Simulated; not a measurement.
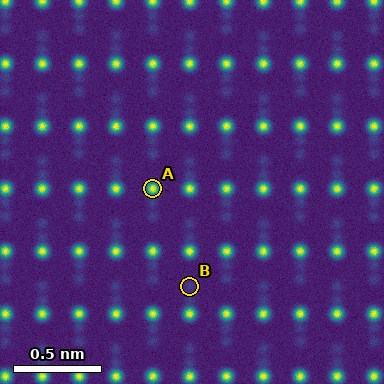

Z-contrast image of ThS2 (Pnma, No. 62) along [001]. Simulated incoherent Z contrast: every atom adds Z^1.6 spread by a probe of 0.50 Å full width; channelling and multiple scattering are left out. The display is stretched by a gamma of 0.65; percentages refer to the linear signal. Shot noise was added. Atomic positions: the geometry relaxed at fixed volume with DFT PBE, scalar-relativistic, plane waves, PAW.

```
Th S
1.0
     7.23371    0.00000    0.00000
     0.00000    4.26308    0.00000
     0.00000    0.00000    8.60397
Th S
4 8
Direct
  0.75023 0.25000 0.61901
  0.25023 0.25000 0.88099
  0.24977 0.75000 0.38099
  0.74977 0.75000 0.11901
  0.63977 0.25000 0.93019
  0.13977 0.25000 0.56981
  0.36023 0.75000 0.06981
  0.86023 0.75000 0.43019
  0.52904 0.25000 0.33405
  0.02904 0.25000 0.16595
  0.47096 0.75000 0.66595
  0.97096 0.75000 0.83405
```

**Which atoms make up the marked columns?**

A: Th (1 Th per 8.60 Å along the beam; the brightest kind). B: S (1 S per 8.60 Å along the beam; about 5 % of the brightest peak). Brightness is counted from the darkest point of the image.

Timing: the PBE fixed-volume relaxation behind this (12 atoms in its input) took 30 s of wall time on 8 threads (processor not recorded). The program was a development build.
